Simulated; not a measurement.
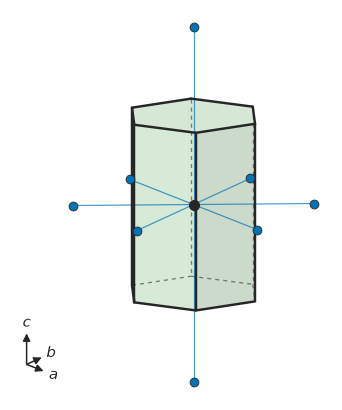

The Wigner–Seitz cell of the crystal's lattice, with lines to the lattice points that define its faces. Crystal: LaC₂, the geometry relaxed with the program, DFT PBE, scalar-relativistic, plane waves, PAW; the starting structure was generated, so it need not be a known form of this composition. Symmetry computed with spglib at a tolerance of 0.002 Å; standard conventional cell.

a = 4.232 Å, b = 4.232 Å, c = 6.418 Å, α = 90.00°, β = 90.00°, γ = 120.00°; lattice centring P.

Question: What is the cell's combinatorial type?

Answer: A hexagonal prism: 8 faces (6 with 4 edges, 2 with 6 edges), 18 edges, 12 vertices. Its volume is that of the primitive cell, 99.5 Å³.

Question: Which lattice vectors do the faces bisect?

Answer:
```
example  length (Å)  faces  edges of each  area (Å²)
  a + b        4.23      6              4       15.7
      c        6.42      2              6       15.5
```

Cost: the PBE cell relaxation behind this (3 atoms in its input) took 2.9 min of wall time on one thread of Arm Neoverse V2, with a peak memory of 0.51 GiB. The host was shared with other jobs. The program was a development build.
